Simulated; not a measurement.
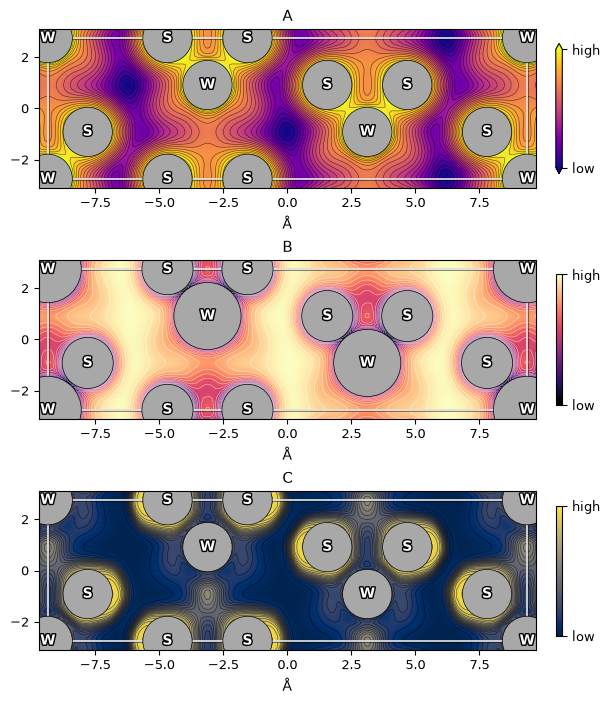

WS₂: 3 fields on the (110) plane of the conventional cell, with unlabelled colour scales. Grey discs cover the atomic cores.

Space group R3m; started from the 3R (MoS2) bulk prototype, which need not be the ambient phase.

Computed with an electronic-structure code, DFT, PBE0, plane waves, PAW.

**The panels show electron localisation function, electrostatic potential energy of an electron and valence pseudo-density in some order. Assign them.**

Panel A: valence pseudo-density. Panel B: electrostatic potential energy of an electron (low next to the atoms, rising into the space between them). Panel C: electron localisation function.

Cost: the PBE0 single point behind this (3 atoms in its input) needed 5 min on 2 threads of Arm Neoverse N1. The host was shared, and the program was a development build.
